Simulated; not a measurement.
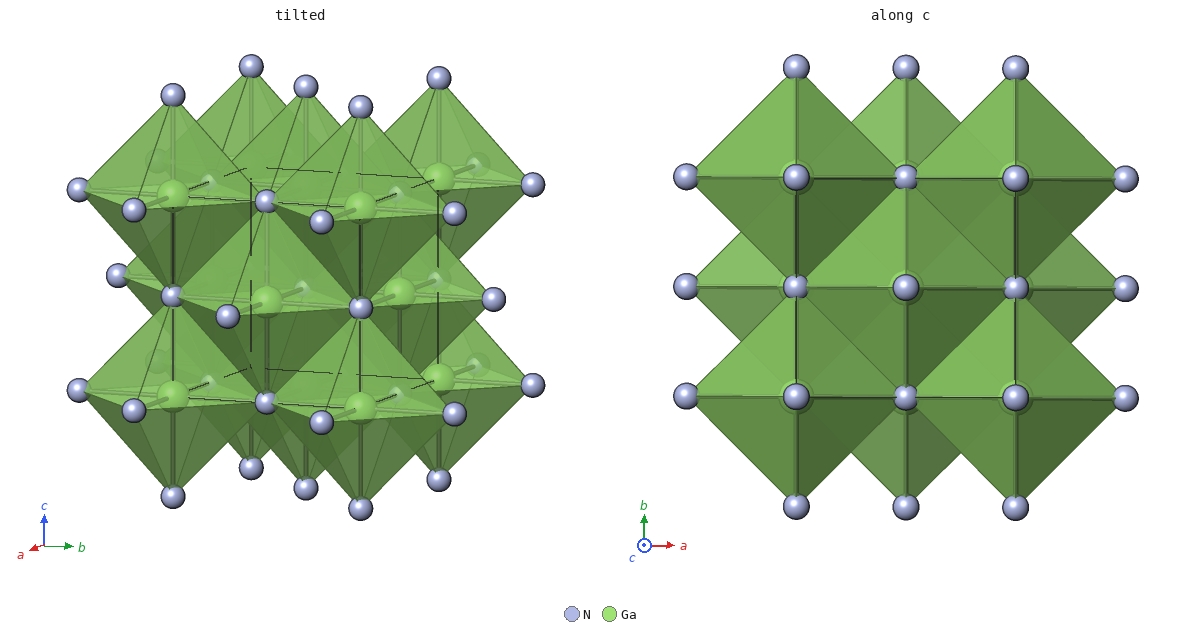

Structure drawing (polyhedral), viewed slightly off an axis and along the c axis. The lines enclose the drawn cell (a repeat of the simulation cell); boundary atoms appear with their images. Some neighbours outside the box are added.

GaN, a = 4.217 Å, b = 4.217 Å, c = 4.217 Å, α = 90.00°, β = 90.00°, γ = 90.29°. Strictly the space group is Immm (No. 71, within 0.01 Å). It is a distorted form of a face-centred cubic structure, space group Fm-3m (No. 225) within 0.25 Å: rock salt (NaCl type). The initial geometry was a structure type filled with these elements by a generator (whether the compound takes this form wasn't checked). The cell was then strained or its atoms displaced on purpose. It went into a calculation with the program.

This one geometry was computed with an electronic-structure code (DFT, plane waves, PAW) at three levels of theory: r2SCAN, PBE and HSE06. It was relaxed with r2SCAN and then strained.

**Which level gives the highest pressure at this volume, and what does that say about its equilibrium volume?**

Highest: PBE (8.2 GPa), which points to the largest equilibrium volume. Lowest, with the smallest volume: HSE06 (-1.4 GPa). Levels within 0.5 GPa of each other can't be told apart.

**How does the band gap change with the level of theory?**

PBE: a gap of 0.61 eV, indirect; r2SCAN: a gap of 1.14 eV, indirect; HSE06: a gap of 1.88 eV, indirect.

**Collect the results in a table.**

| level | cutoff (eV) | k-mesh of the run's cell | gap (eV) | pressure (GPa) |
| --- | --- | --- | --- | --- |
| r2SCAN | 500 | 10×10×10 | 1.14 | 0.0 |
| PBE | 420 | 10×10×10 | 0.61 | 8.2 |
| HSE06 | 420 | 8×8×8 | 1.88 | -1.4 |

Gaps are taken on the k-mesh, the band path or extra points of each run.

Wall times with 2 atoms in the input: PBE single point, 3.7 s; r2SCAN single point, 8 s; HSE06 single point, 2.6 min. They ran on 2 threads (processor not recorded). Launch command: `dft run input.yaml --threads 2 --pin off --max-ram 2211MiB --backend cpu --events-out ev --progress --plain --runs-dir out`. This isn't a like-for-like benchmark. The program was a development build.
